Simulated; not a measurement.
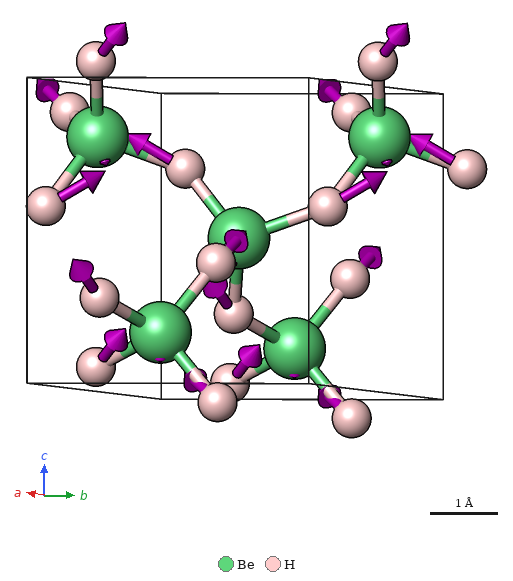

One vibrational mode of a crystal of BeH₂ (a generated structure) at the zone centre. Displacements are drawn as purple arrows; their common scale and sign are arbitrary. The picture is a ball-and-stick view of the cell of the calculation, seen from a free direction.

These are results of DFT PBE, scalar-relativistic, plane waves, PAW, not measurements. Set-up: plane-wave cutoff 420 eV; k-point mesh 6 × 6 × 6; occupations fixed; no spin polarisation.

Frequencies are those without the non-analytic (LO–TO) term.

Describe the mode and give its frequency.

This is the A₂ mode at 245.0 meV, optical level 13 of 16, counted from below, infrared-active by symmetry. Of the bonds it mainly stretches Be–H, some lengthening while others shorten; the kinetic energy is shared as H 94 %, Be 6 %. Its infrared intensity is 56 (D/Å)²/amu.

The PBE phonon run behind this took 3.8 min of wall time on one thread of Intel Xeon Platinum 8488C (Sapphire Rapids), with a peak memory of 0.77 GiB. The host was shared, and the program was a development build.
